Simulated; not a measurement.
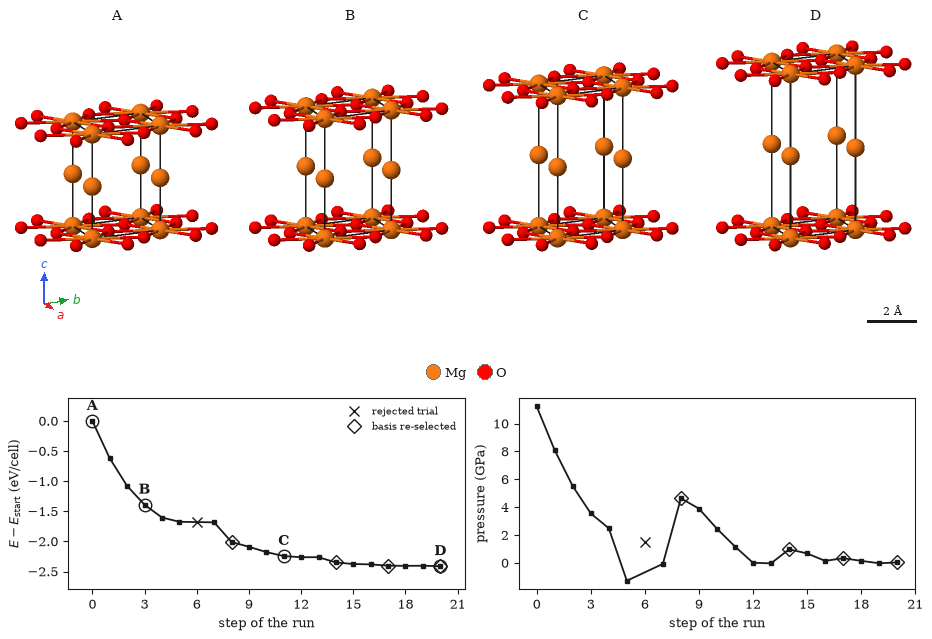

Frames of a relaxation of solid MgO (a generated structure, set up in P6/mmm) (coarse preliminary run), marked on the history of the run. The picture is a ball-and-stick view of the cell of the calculation, seen slightly off an axis.

All numbers below come from an electronic-structure code, DFT PBE, scalar-relativistic, plane waves, PAW.

Input
```yaml
crystal:
  lattice:
    - [3.81647364, 0.0, 0.0]
    - [-1.90823682, 3.30516313, 0.0]
    - [0.0, 0.0, 4.39526815]
  atoms:
    - { symbol: Mg, position: [0.0, 0.0, 0.5] }
    - { symbol: Mg, position: [0.0, 0.0, 0.0] }
    - { symbol: O, position: [0.33333333, 0.66666667, 0.0], spin: 1.0 }
    - { symbol: O, position: [0.66666667, 0.33333333, 0.0], spin: 1.0 }
basis:
  ecutwfc: 420
kpoints:
  mp_grid: { grid: [6, 6, 4] }
hamiltonian:
  xc: pbe
scf:
  occupations: { method: gaussian, width: 0.1 }
  lower_state_search: "off"
output:
  forces: true
  stress: true
  eigenvalues: true
  populations: true
magnetization:
  spin_polarized: true
relax:
  adjacent_minimum: "off"
  f_tol: 0.04
  max_steps: 70
  cell: { stress_tol: 0.4 }
```

Run as
```bash
dft run input.yaml --threads 1 --pin off --max-ram 2560MiB --backend cpu --events-out ev --progress --plain --runs-dir out
```

**Describe the path.**

The atoms keep their places relative to the cell (all moves are under 0.005 Å). The volume changes by +44.4 %, with a = b 3.816 → 3.658 Å (−4.2 %), c 4.395 → 6.912 Å (+57.3 %). Some distances before and after: Mg1–Mg2 2.198 → 3.456 Å, Mg2–O3 2.203 → 2.112 Å. The space group stays P6/mmm (No. 191). Over 15 accepted moves (20 points after the start) the energy falls by 2.412 eV per cell of the calculation. All forces vanish by symmetry, so only the cell relaxes. Pressure: 11.23 GPa at the start and 0.04 GPa at the end. The line search rejected the trial step at point 6 of the run, counted from 0. The SCF was repeated 4 times at an unchanged geometry on a basis and grid sized afresh for the cell, which shifted the energy by 0.326 eV per cell of the calculation at most. The program noted that the starting moments weren't kept. Energy changes below include the shifts from bases selected anew. From step 0 to 3: volume +9.9 %, energy −1.391 eV per cell of the calculation. From step 3 to 11: volume +14.5 %, energy −0.853 eV per cell of the calculation. From step 11 to 20: volume +14.8 %, energy −0.169 eV per cell of the calculation.

Cost: the PBE cell relaxation behind this (4 atoms in its input) took 69 s on one thread of Arm Neoverse V2, with a peak memory of 0.34 GiB. The host was shared with other jobs. The program was a development build.
